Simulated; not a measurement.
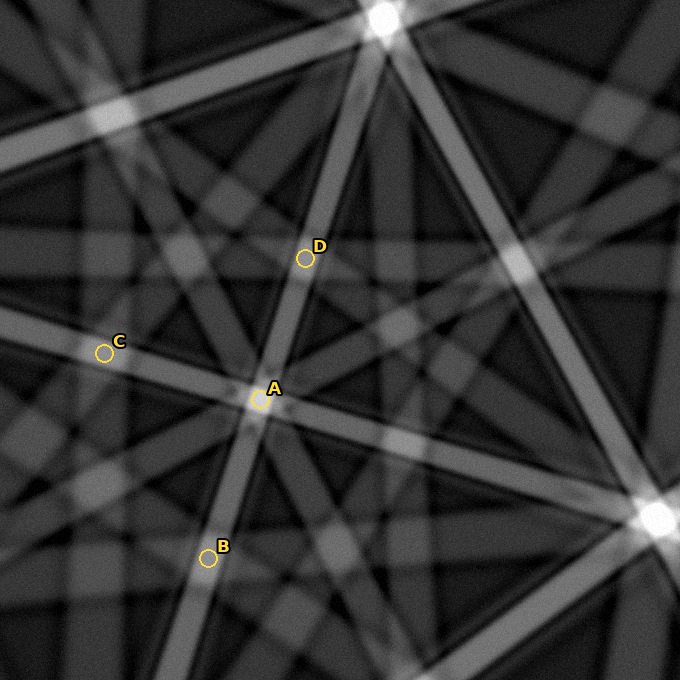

Simulated Kikuchi (electron backscatter) pattern at 15 kV: kinematic bands of width 2θ(Bragg) in gnomonic projection, seen from the camera side; the frame spans ±37° from its centre. Crystal: Ti, space group Fm-3m (No. 225), a = 4.112 Å. Structure: coordinates from a relaxation with DFT, PBE, plane waves (420 eV) with PAW, scalar-relativistic; the starting structure was generated, so it need not be a known form of this composition.

```csv
atom,site,symmetry,x,y,z
Ti,4a,m-3m,0.0000,0.0000,0.0000
```

Pole A is [001] and pole B is [013].

> Index the poles C and D.

C is [103], 18.4° from A and 25.8° from B. D is [0-13], 18.4° from A and 36.9° from B.

> Which band joins A and B, and how wide is it?

It comes from the planes common to both zones. The strongest order is 2 0 0 with d = 2.056 Å, so the band is 2θ = 2.8° wide (λ = 0.0994 Å). Other orders of the same planes (4 0 0) lie on the same centre line with other widths.

Cost: a run of the PBE relaxation behind this took 4 s of wall time on 2 threads of Arm Neoverse V2, with a peak memory of 0.28 GiB. The host was shared, so the time is rough. The program was a development build.
